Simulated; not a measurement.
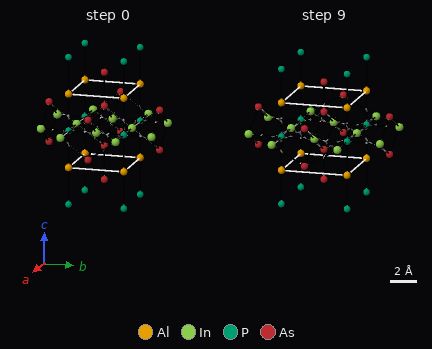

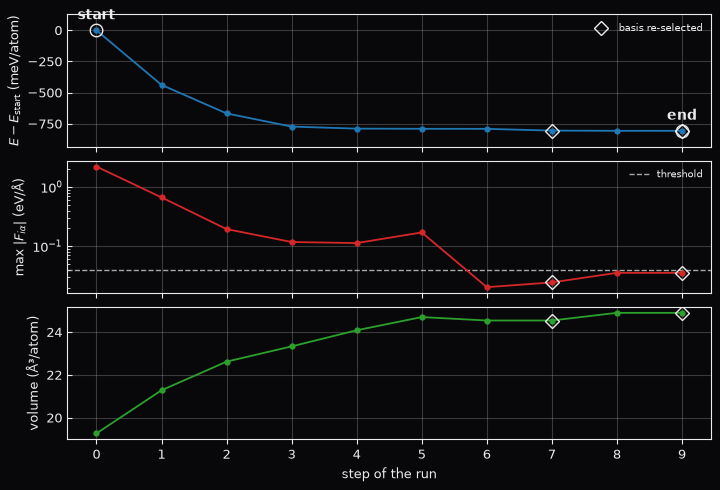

First and last geometry of a relaxation of a crystal of AlIn2As2P (a generated structure, set up in P4/mmm) (coarse preliminary run), with the history of the run. A ball-and-stick model of the cell of the calculation, seen slightly off an axis.

These are results of DFT PBE, scalar-relativistic, plane waves, PAW, not measurements. Set-up: plane-wave cutoff 420 eV; k-point mesh 4 × 4 × 4; occupations gaussian; smearing width 0.1 eV; no spin polarisation; cell and atoms relaxed; force threshold 0.04 eV/Å; at most 70 steps.

### What do the curves and the structures tell?

It converged. The largest moves relative to the cell, 0.039 Å, are those of As atoms. In and P and Al stay in place. The volume changes by +29.3 %, with a = b 4.441 → 5.271 Å (+18.7 %), c 5.862 → 5.377 Å (−8.3 %). Some distances before and after: In–P 2.220 → 2.636 Å, As–In 2.731 → 3.032 Å, As–As 2.680 → 2.381 Å, Al–P 2.931 → 2.689 Å. Among the angles between lasting bonds that change: In–As–In 108.7° → 120.8°, As–In–As 71.3° → 59.2°, As–In–As 108.7° → 120.8°. The space group stays P4/mmm (No. 123). After 7 accepted moves (9 points after the start) the energy has fallen by 806 meV per atom. The largest force component goes from 2.2 to 0.036 eV/Å. Pressure: 31.77 GPa at the start and 0.18 GPa at the end. The SCF was repeated twice at an unchanged geometry on a basis and grid sized afresh for the cell, which shifted the energy by 14.0 meV per atom at most.

The PBE cell relaxation behind this (6 atoms in its input) took 67 s (wall time) on one thread of Intel Xeon Platinum 8259CL (Skylake/Cascade Lake), with a peak memory of 0.52 GiB. Command: `dft run input.yaml --threads 1 --pin off --max-ram 2560MiB --backend cpu --events-out ev --progress --plain --runs-dir out`. The host was shared with other jobs. The program was a development build.
